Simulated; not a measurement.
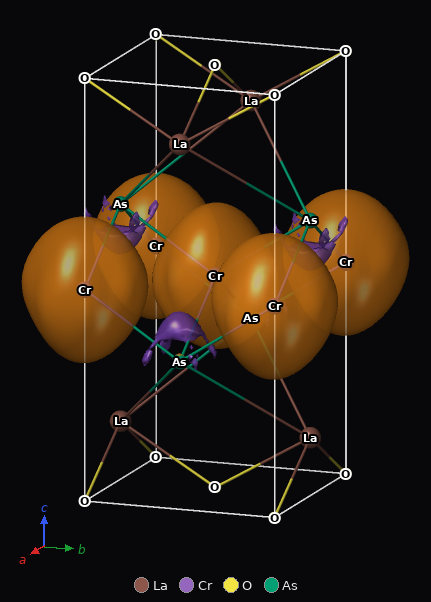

LaCrAsO. Isosurfaces of the spin density at +0.03 (orange) and −0.03 e/Å³ (purple), seen slightly off an axis. Sticks mark near contacts.

Space group P4/nmm; a generated structure, not necessarily the stable one; spin-polarised.

Level of theory: DFT PBE, scalar-relativistic, plane waves, PAW.

Core electrons are frozen (PAW), and the valence fields are smoothed inside the atomic spheres.

```cif
data_structure
_symmetry_space_group_name_H-M 'P 1'
_symmetry_Int_Tables_number 1
_cell_length_a 4.1131
_cell_length_b 4.1131
_cell_length_c 8.8167
_cell_angle_alpha 90.000
_cell_angle_beta 90.000
_cell_angle_gamma 90.000
_cell_volume 149.16
loop_
_atom_site_label
_atom_site_type_symbol
_atom_site_fract_x
_atom_site_fract_y
_atom_site_fract_z
_atom_site_occupancy
La1 La 0.50000 0.00000 0.13694 1
La2 La 0.00000 0.50000 0.86306 1
Cr1 Cr 0.00000 0.00000 0.50000 1
Cr2 Cr 0.50000 0.50000 0.50000 1
O1 O 0.00000 0.00000 0.00000 1
O2 O 0.50000 0.50000 0.00000 1
As1 As 0.50000 0.00000 0.65087 1
As2 As 0.00000 0.50000 0.34913 1
```

Question: Which atoms carry the moments, and with what signs?

Answer: The spin density sits on Cr: +2.1 μB (×2) in one cell of 8 atoms, with smaller moments on other sites: As (up to −0.07 μB): parallel moments (a ferromagnetic arrangement) in this solution. The cell of the calculation (8 atoms) carries 4.7 μB of net spin moment.

The PBE cell relaxation behind this (8 atoms in its input) took 54 s on 8 threads of Arm Neoverse V1, with a peak memory of 1.2 GiB. Command: `dft run input.yaml --threads 8 --pin off --max-ram 14336MiB --backend cpu --events-out ev --progress --plain --runs-dir out`. The host was shared, and the program was a development build.
